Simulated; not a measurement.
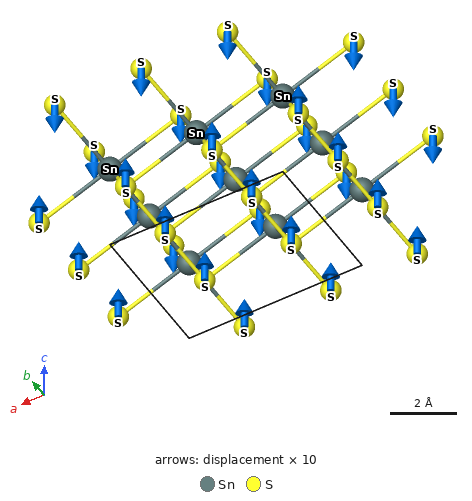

This is a relaxation of a slab of composition SnS$_{2}$. The starting structure is drawn; blue arrows show the displacements, magnified 10 times.

Style: ball-and-stick. Shown: the 2 × 2 repeat of the cell, outlined in the plane, without the vacuum, from a free direction.

Case: biaxial strain +0.070, atoms relaxed.

Theory: DFT PBE+D3(BJ), scalar-relativistic, plane waves, PAW. (plane-wave cutoff 420 eV; k-point mesh 12 × 12 × 1; occupations gaussian; smearing width 0.02 eV; no spin polarisation; atoms relaxed in a fixed cell; force threshold 0.01 eV/Å; at most 40 steps)

> Which element moves most?

Sulfur: up to 0.093 Å, against 0.000 Å for tin.

> What did the optimiser do to the structure, and how much energy did it gain?

The largest moves relative to the layer's centre, 0.093 Å, are those of S atoms. Sn stays in place. The cell stays as it was. Among the contacts that change: S–Sn 2.707 → 2.657 Å. Bond angles that change, for instance: Sn–S–Sn 92.8° → 95.1°, S–Sn–S 92.8° → 95.1°, S–Sn–S 87.2° → 84.9°. Over 2 accepted moves (3 points after the start) the energy falls by 66.2 meV per cell of the calculation. The largest force component goes from 0.71 to 0.00011 eV/Å. The line search rejected the trial step at point 1 of the run, counted from 0. The run took 39 s on 1 thread of Arm Neoverse V2, on a shared host, peak memory 0.55 GiB.
